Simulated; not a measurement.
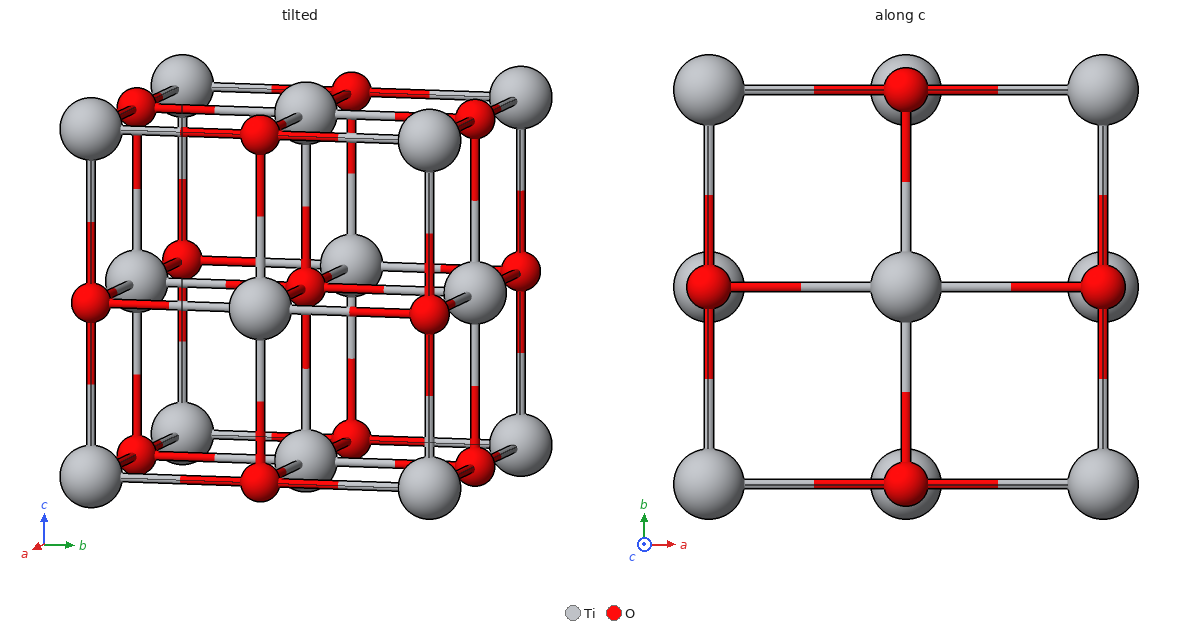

The figure gives a ball-and-stick picture of the atoms, viewed slightly off an axis and along the c axis. The edges of the conventional unit cell are marked. Cell: a = 4.56 Å, b = 4.56 Å, c = 4.56 Å, α = 90.00°, β = 90.00°, γ = 90.00°.

The geometry is that of a generated cell, made by putting these elements into a known structure type (the compound may or may not exist in this form), without relaxation. It was run through an electronic-structure code as a DFT input.

### Explain the picture.

The stoichiometry is TiO. The symmetry is that of Fm-3m (No. 225), on a face-centred cubic lattice. The arrangement is known as rock salt (NaCl type). Cell content 4 Ti, 4 O; Z = 4. The coordination shell of Ti holds six O in an octahedral arrangement at about 2.3 Å. The coordination shell of O holds six Ti in an octahedral arrangement at about 2.3 Å. Some metal-metal contacts may not be counted. The bonds build a three-dimensional framework.

Computational set-up: unnamed code, DFT, PAW plane waves, r2SCAN, a 500 eV plane-wave basis, k-points about 0.28 Å⁻¹ apart, Fermi-Dirac smearing of 0.086 eV, collinear spins.

### Which atoms carry magnetic moments in this run, and how do they order?

The state reached is antiferromagnetic. Sizes: Ti 1.1 μB; net moment 0.0 μB in the run's cell of 4 atoms.

### What does the calculation say: metal or gapped?

No gap: in this calculation bands cross the Fermi level.

### How are the electrons shared out in a Bader analysis?

Ti +1.56 e; O -1.56 e.

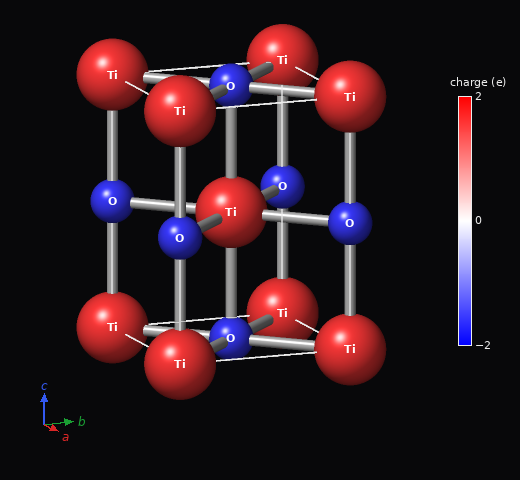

The atoms coloured by those charges. The run's cell of 4 atoms is drawn, so axes and origin can differ from the first picture.

### Is the structure in equilibrium?

No. All forces vanish to within 0.01 eV/Å. The pressure is -24.1 GPa, so the cell would contract.

Time and hardware: the run behind this (4 atoms in its input) needed 81 s on one thread (processor not recorded). The program was a development build.
